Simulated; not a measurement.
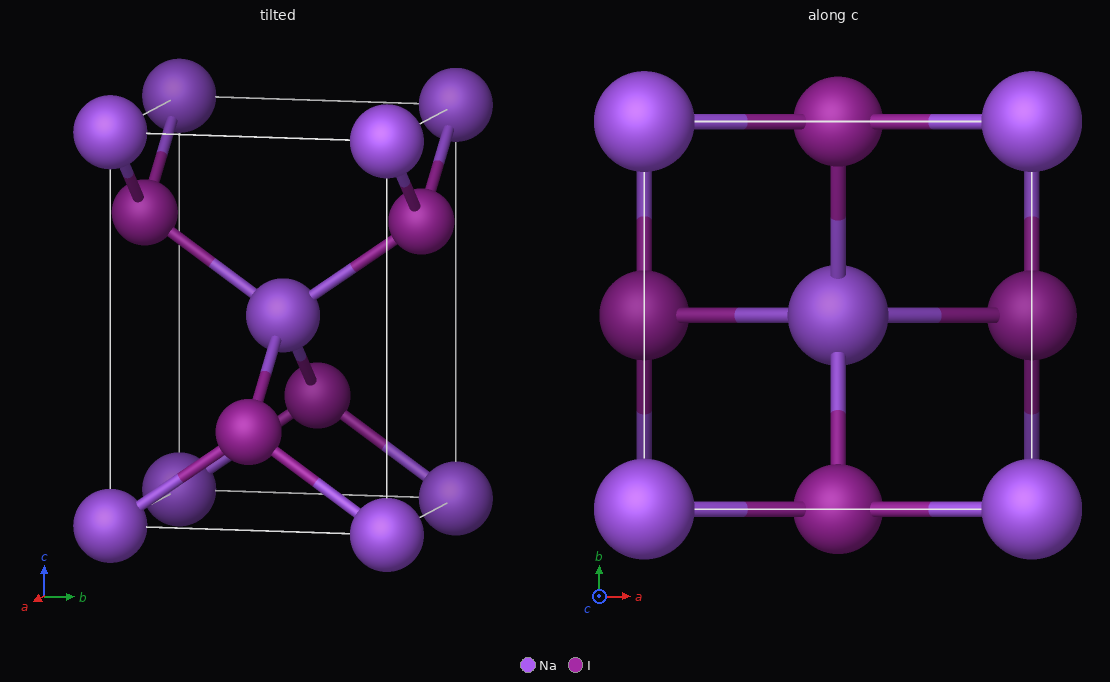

The image is a ball-and-stick drawing of a crystal, viewed slightly off an axis and along the c axis. The outline marks the conventional unit cell.

NaI, space group I-4m2 (No. 119), a = 5.011 Å, b = 5.011 Å, c = 6.980 Å, α = 90.00°, β = 90.00°, γ = 90.00°. The structure comes from a structure type filled with these elements by a generator (whether the compound takes this form wasn't checked). The cell was then strained or its atoms displaced on purpose. The program was used for an electronic-structure calculation on it.

This one geometry was computed with an electronic-structure code (DFT, plane waves, PAW) at three levels of theory: HSE06, PBE and r2SCAN. It was relaxed with r2SCAN and then strained.

**How does the band gap change with the level of theory?**

PBE: a gap of 3.84 eV, direct; r2SCAN: a gap of 4.43 eV, direct; HSE06: a gap of 4.83 eV, direct.

**Collect the results in a table.**

| level | cutoff (eV) | k-mesh of the run's cell | gap (eV) | pressure (GPa) |
| --- | --- | --- | --- | --- |
| HSE06 | 420 | 4×4×4 | 4.83 | 0.4 |
| PBE | 420 | 6×6×6 | 3.84 | 0.6 |
| r2SCAN | 500 | 6×6×6 | 4.43 | 0.2 |

Gaps are taken on the k-mesh, the band path or extra points of each run.

Wall times with 2 atoms in the input: PBE single point, 1.6 s; r2SCAN single point, 3.2 s; HSE06 single point, 18 s. They ran on 4 threads of Arm Neoverse V2. The times give a sense of scale, and aren't a controlled comparison. The hosts were shared, so the times are rough. The program was a development build.
